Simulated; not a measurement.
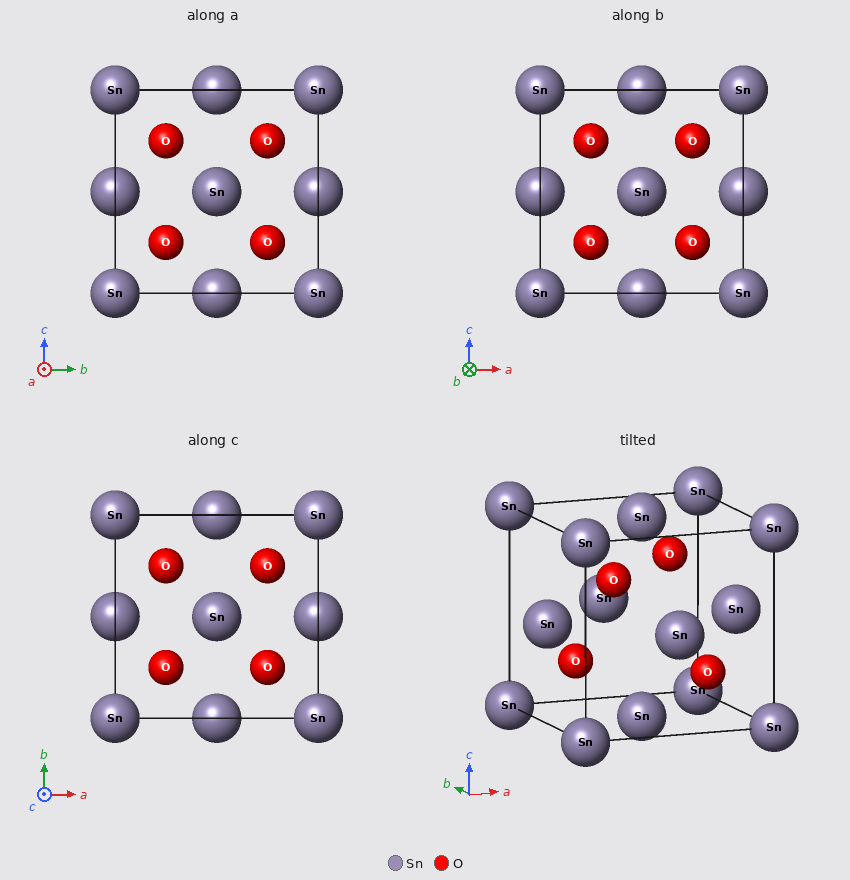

Drawn in the spheres-only manner and seen along the a axis, along the b axis, along the c axis and slightly off an axis. Thin lines show the conventional unit cell, with boundary atoms drawn in all their periodic places.

Lattice parameters: a = 5.375 Å, b = 5.375 Å, c = 5.375 Å, α = 90.00°, β = 90.00°, γ = 90.00°. Put a along x and b in the xy plane.

Give the structure in the form of a POSCAR file.

Answer.
```
Sn O
1.0
     5.375    0.000    0.000
     0.000    5.375    0.000
     0.000    0.000    5.375
Sn O
4 4
Direct
  0.0000 0.0000 0.0000
  0.0000 0.5000 0.5000
  0.5000 0.0000 0.5000
  0.5000 0.5000 0.0000
  0.2500 0.2500 0.7500
  0.2500 0.7500 0.2500
  0.7500 0.2500 0.2500
  0.7500 0.7500 0.7500
```

The cell started as a structure type filled with these elements by a generator (whether the compound takes this form wasn't checked). This is the structure after a relaxation with DFT, PBEsol, plane waves, PAW.

Time and hardware: the PBEsol relaxation behind this (2 atoms in its input) took 7 s of wall time on 2 threads of AMD EPYC 7R13 (Zen 3), with a peak memory of 0.53 GiB. The host was shared with other jobs. The program was a development build.
